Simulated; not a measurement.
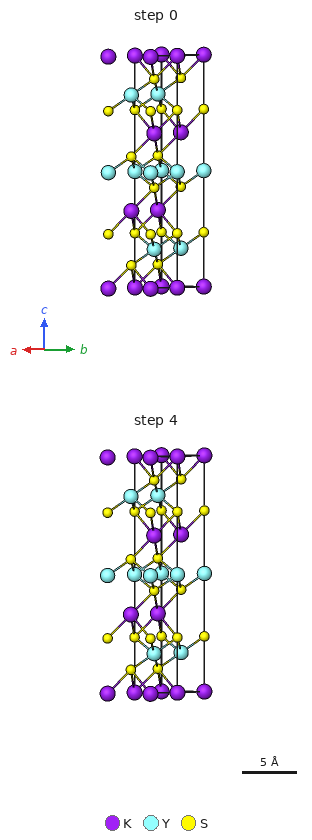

The structure of crystalline KYS₂ (a generated structure, set up in R-3m) before (top) and after (bottom) a relaxation, at one scale.

The picture is a ball-and-stick view of the conventional cell (3 times the calculation's cell), repeated 2 × 1 × 1 with one cell outlined, seen from a free direction. Lengths and directions refer to the drawn axes.

All numbers below come from DFT, PAW plane waves, PBE. Settings: plane-wave cutoff 420 eV; k-point mesh 6 × 6 × 6; occupations fermi dirac; smearing width 0.1 eV; no spin polarisation; cell and atoms relaxed; at most 40 steps.

Q: What changed between the two?

A: The largest moves relative to the cell, 0.014 Å, are those of S atoms. K and Y stay in place. The drawn cell changes as follows: a = b 3.995 → 4.051 Å (+1.4 %), c 21.690 → 22.093 Å (+1.9 %); the volume changes by +4.8 %. Some distances before and after: K–S 3.149 → 3.209 Å, S–Y 2.736 → 2.770 Å. The space group stays R-3m (No. 166). After 3 accepted moves (4 points after the start) the energy has fallen by 8.6 meV per atom. Largest force component: 0.14 eV/Å at the start, 0.0029 eV/Å at the end. Pressure: 2.53 GPa at the start and 0.02 GPa at the end. The SCF was repeated once at an unchanged geometry on a basis and grid sized afresh for the cell, which shifted the energy by less than 0.05 meV per atom at most.

Cost: the run behind this (4 atoms in its input) took 35 s of wall time on one thread of Intel Xeon Platinum 8259CL (Skylake/Cascade Lake). Command: `dft run input.yaml --threads 1 --pin off --max-ram 2560MiB --backend cpu --events-out ev --progress --plain --runs-dir out`. The host was shared, and the program was a development build.
